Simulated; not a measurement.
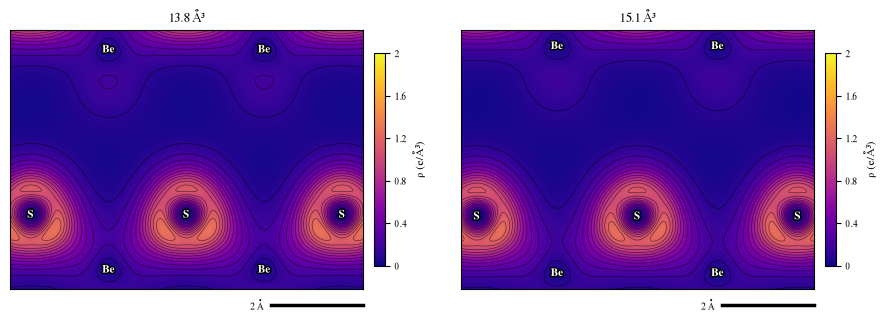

BeS. The valence pseudo-density of cells scaled evenly to different volumes (given per atom above each panel), on the (101̄) plane of each (indices in the axes of the cell below), at one length scale and on one colour scale.

Started from the zincblende prototype, which need not be the ambient phase.

All numbers below come from DFT, r2SCAN, plane waves, PAW.

In a PAW calculation such maps are meaningful between the atoms, not at the nuclei.

The largest cell:

```xyz
2
Lattice="0.0000 2.4708 2.4708 2.4708 0.0000 2.4708 2.4708 2.4708 0.0000" Properties=species:S:1:pos:R:3 pbc="T T T"
Be    0.0000    0.0000    0.0000
S     1.2354    1.2354    1.2354
```

| volume (Å³/atom) | Be–S contact in the plane (Å) | ρ at its midpoint (e/Å³) | pressure (GPa) | gap on the mesh (eV) | 
| --- | --- | --- | --- | --- |
| 13.79 | 2.077 | 0.710 | 4.8 | 3.48 | 
| 14.43 | 2.108 | ? | ? | ? | 
| 15.08 | 2.140 | 0.642 | −4.0 | 3.68 | 

### What values belong in the row with question marks?

Over the known rows ln ρ falls by 1.60 per Å of Be–S distance (the line through the two), which gives 0.676 e/Å³ at 2.108 Å; the calculation gives 0.675 e/Å³. For the pressure, a straight line in volume between the neighbouring rows gives 0.4 GPa; the calculation gives 0.0, lower because pressure rises ever faster on compression. For the gap on the mesh, a straight line in volume between the neighbouring rows gives 3.58 eV; the calculation gives 3.59.

Time and hardware: 3 timed runs behind this (r2SCAN single point; inputs of 2 atoms) needed 1.7 to 1.8 s of wall time each, on 2 threads of AMD EPYC 7B13 (Zen 3). Launch command: `dft run input.yaml --threads 2 --pin off --max-ram 2211MiB --backend cpu --events-out ev --progress --plain --runs-dir out`. The hosts were shared, and the program was a development build.
